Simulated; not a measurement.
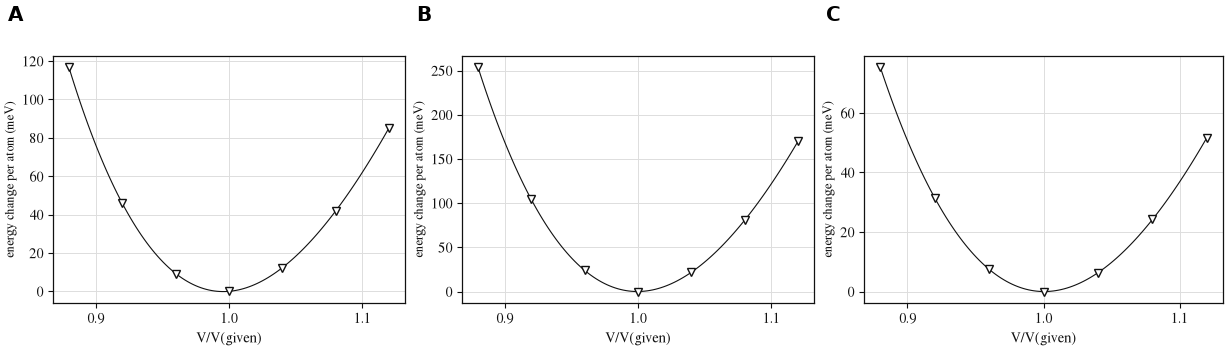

Each panel shows the energy change per atom against V/V(given) for one of these solids: Co, Pm-3m (No. 221), 11.9 Å³/atom; P, Im-3m (No. 229), 14.2 Å³/atom; W, P6/mmm (No. 191), 16.5 Å³/atom.

Computed with an electronic-structure code: plane-wave DFT, scalar-relativistic PAW made under PBE with cores redone for the functional, no dispersion; the given relaxed cell is scaled uniformly, energy at zero smearing counts from the unscaled cell, pressure at the given Fermi-Dirac smearing is positive in compression. Level: PBE, no spin polarisation.

Which panel belongs to which solid?

Answer. A is Co (energy change per atom from 0 meV to 117 meV, V0 11.88 Å³/atom, B0 185 GPa); B is W (energy change per atom from 0 meV to 254 meV, V0 16.54 Å³/atom, B0 276 GPa); C is P (energy change per atom from 0.00 meV to 75.41 meV, V0 14.23 Å³/atom, B0 96.7 GPa).

For Co, limits of the calculation: held non-magnetic: a magnetic state may lie lower.

Run times: 21 timed runs behind this (PBE equation of state) needed 1.9 to 17 s of wall time each (median 2.7 s), on one thread of Intel Xeon Platinum 8259CL (Skylake/Cascade Lake). The hosts were shared with other jobs. The program was a development build.
